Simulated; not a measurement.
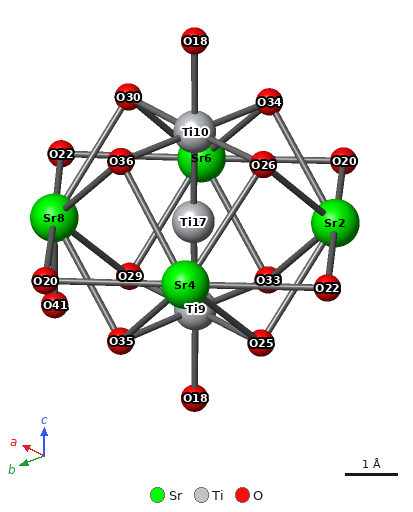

A defect cell of composition Sr8Ti9O24, before the relaxation. The picture is a ball-and-stick view of the atoms within 4.2 Å of the atom that moves most (axes of the cell of the calculation (origin shifted)), seen from a free direction.

Theory: DFT, PBEsol, PAW, plane waves.

The input:
```yaml
crystal:
  lattice:
    - [7.782821, 0.000000, 0.000000]
    - [0.000000, 7.782821, 0.000000]
    - [0.000000, 0.000000, 7.782821]
  atoms:
    - { symbol: Sr, position: [0.995361, 0.000001, 0.999760] }
    - { symbol: Sr, position: [0.001815, 0.999344, 0.501405] }
    - { symbol: Sr, position: [0.996653, 0.498802, 0.000031] }
    - { symbol: Sr, position: [0.997547, 0.505508, 0.500196] }
    - { symbol: Sr, position: [0.502397, 0.000730, 0.996875] }
    - { symbol: Sr, position: [0.500283, 0.002522, 0.497072] }
    - { symbol: Sr, position: [0.499498, 0.496431, 0.001296] }
    - { symbol: Sr, position: [0.496713, 0.499595, 0.497891] }
    - { symbol: Ti, position: [0.249149, 0.248004, 0.251217] }
    - { symbol: Ti, position: [0.249481, 0.249716, 0.747930] }
    - { symbol: Ti, position: [0.250429, 0.752974, 0.245064] }
    - { symbol: Ti, position: [0.248771, 0.749272, 0.748701] }
    - { symbol: Ti, position: [0.751777, 0.249325, 0.247094] }
    - { symbol: Ti, position: [0.745255, 0.248748, 0.751039] }
    - { symbol: Ti, position: [0.747140, 0.747752, 0.253115] }
    - { symbol: Ti, position: [0.751324, 0.746394, 0.754831] }
    - { symbol: Ti, position: [0.250257, 0.253553, 0.497028], spin: 2 }
    - { symbol: O, position: [0.251437, 0.248704, 0.001040] }
    - { symbol: O, position: [0.249584, 0.749802, 0.999677] }
    - { symbol: O, position: [0.250698, 0.749636, 0.498106] }
    - { symbol: O, position: [0.752358, 0.251027, 0.999348] }
    - { symbol: O, position: [0.748009, 0.252407, 0.499941] }
    - { symbol: O, position: [0.747605, 0.749775, 0.997197] }
    - { symbol: O, position: [0.747770, 0.754911, 0.499287] }
    - { symbol: O, position: [0.998702, 0.251399, 0.251222] }
    - { symbol: O, position: [0.997527, 0.245009, 0.749066] }
    - { symbol: O, position: [0.999931, 0.749302, 0.248781] }
    - { symbol: O, position: [0.001660, 0.747718, 0.752021] }
    - { symbol: O, position: [0.497500, 0.246913, 0.249358] }
    - { symbol: O, position: [0.503207, 0.245660, 0.748697] }
    - { symbol: O, position: [0.498858, 0.751340, 0.252084] }
    - { symbol: O, position: [0.503621, 0.750129, 0.751898] }
    - { symbol: O, position: [0.250300, 0.002967, 0.250209] }
    - { symbol: O, position: [0.249172, 0.999607, 0.747887] }
    - { symbol: O, position: [0.243271, 0.503365, 0.249102] }
    - { symbol: O, position: [0.249674, 0.497157, 0.747563] }
    - { symbol: O, position: [0.746516, 0.993656, 0.247353] }
    - { symbol: O, position: [0.750938, 0.994441, 0.751548] }
    - { symbol: O, position: [0.750608, 0.498633, 0.248522] }
    - { symbol: O, position: [0.746281, 0.500504, 0.747647] }
    - { symbol: O, position: [0.498579, 0.496830, 0.253226] }
  symmetry: { detect: false }
kpoints:
  mp_grid: { grid: [1, 1, 1], shift: [0.25, 0.25, 0.25] }
hamiltonian:
  xc: pbesol
magnetization:
  spin_polarized: true
scf:
  occupations: { method: fermi_dirac, width: 0.01 }
relax:
  f_tol: 0.03
  max_steps: 80
  escape_saddle: false
  adjacent_minimum: "off"
output:
  forces: true
  eigenvalues: true
  populations: true
```

Run as
```bash
dft run in.yaml --threads 7 --pin off --max-ram 13300MiB --runs-dir r --events-out ev --progress --plain
```

Q: Where does the relaxation end?

A: The largest move is that of Ti17, 0.92 Å along [−1 −1 0]. Largest moves by element: Ti 0.92 Å, O 0.90 Å, Sr 0.62 Å. The cell doesn't change. Among the contacts that change: Sr8–O29 2.758 → 3.796 Å, Sr8–Ti17 2.710 → 3.739 Å, Sr2–Ti9 3.353 → 4.331 Å, Sr2–Ti10 3.346 → 4.261 Å. New near contacts form, among them: Ti17–O25 (2.74 → 1.82 Å), Ti17–O26 (2.78 → 2.04 Å), Ti17–O33 (2.74 → 1.89 Å), Ti17–O34 (2.78 → 2.02 Å). Near contacts open, among them: Sr8–O29 (2.76 → 3.80 Å). Among the angles between lasting bonds that change: Ti17–Ti9–O18 178.3° → 118.7°, Ti9–Ti17–Ti10 177.8° → 119.6°, O29–Ti9–O35 91.6° → 143.4°. The energy falls by 13.611 eV per cell of the calculation in 27 geometry steps. Largest force component: 7.7 eV/Å at the start, 0.029 eV/Å at the end. The program noted that the starting moments weren't kept.

Step by step:

| step | E − E(0), meV/atom | largest force component, eV/Å |
| --- | --- | --- |
| 0 | 0.00 | 7.7276 |
| 1 | -83.28 | 2.7438 |
| 2 | -127.83 | 1.3446 |
| 3 | -160.64 | 2.0867 |
| 4 | -188.85 | 1.3191 |
| 5 | -196.53 | 2.0997 |
| 6 | -216.22 | 1.8481 |
| 7 | -230.30 | 1.0923 |
| 8 | -242.07 | 1.4555 |
| 9 | -259.71 | 0.9923 |
| 10 | -271.23 | 1.7668 |
| 11 | -288.16 | 1.3036 |
| 12 | -308.75 | 0.9022 |
| 13 | -320.85 | 1.1474 |
| 14 | -327.60 | 0.6095 |
| 15 | -330.39 | 0.1812 |
| 16 | -330.70 | 0.3667 |
| 17 | -331.17 | 0.1449 |
| 18 | -331.32 | 0.2470 |
| 19 | -331.55 | 0.1612 |
| 20 | -331.67 | 0.1445 |
| 21 | -331.76 | 0.1079 |
| 22 | -331.82 | 0.1023 |
| 23 | -331.88 | 0.0792 |
| 24 | -331.95 | 0.0688 |
| 25 | -331.96 | 0.0857 |
| 26 | -331.97 | 0.0295 |
| 27 | -331.97 | 0.0295 |

The end point in the same view:

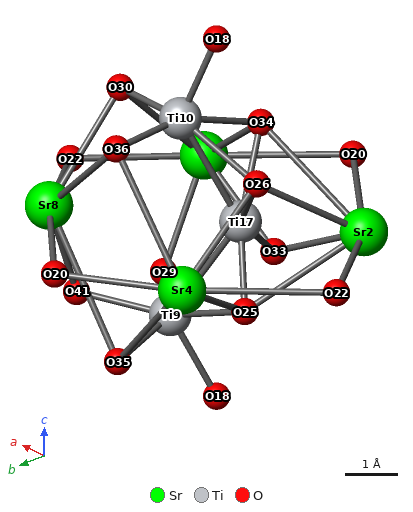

Limits of the set-up: the periodic images lie only 7.8 Å apart, so the values are limited by the cell's size.

Timing: the PBEsol relaxation behind this (41 atoms in its input) took 4.7 min (wall time) on 7 threads of Arm Neoverse V2. The host was shared, and the program was a development build.
